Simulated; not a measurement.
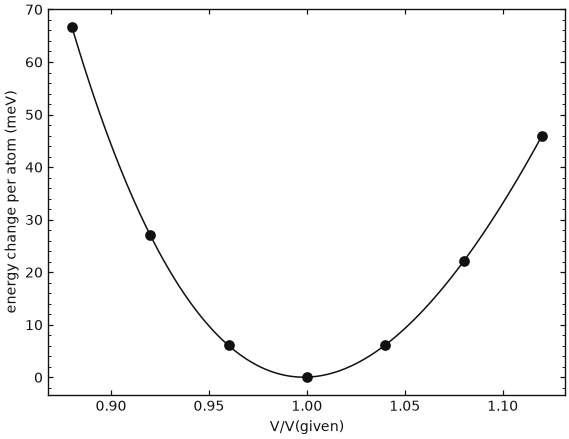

The figure shows the energy change per atom against V/V(given).

Method: plane-wave DFT, scalar-relativistic PAW made under PBE with cores redone for the functional, no dispersion; the given relaxed cell is scaled uniformly, energy at zero smearing counts from the unscaled cell, pressure at the given Fermi-Dirac smearing is positive in compression. Level: revPBE, no spin polarisation.

Q: For which of these solids was it computed?
A. Os, Fm-3m (No. 225), 14.5 Å³/atom
B. Si, P6_3/mmc (No. 194), 14.6 Å³/atom
C. W, Fd-3m (No. 227), 25.1 Å³/atom

A: B, Si: energy change per atom from 0.00 meV to 66.73 meV, V0 14.55 Å³/atom, B0 83.5 GPa. The others give: W, energy change per atom from 0 meV to 157 meV, V0 25.09 Å³/atom, B0 116 GPa; Os, energy change per atom from 0 meV to 309 meV, V0 14.44 Å³/atom, B0 380 GPa.

Time and hardware: 21 timed runs behind this (revPBE equation of state) needed 0.67 to 2.4 s of wall time each (median 1.5 s), on 2 threads of Arm Neoverse V2. The hosts were shared, so the times are rough. The program was a development build.
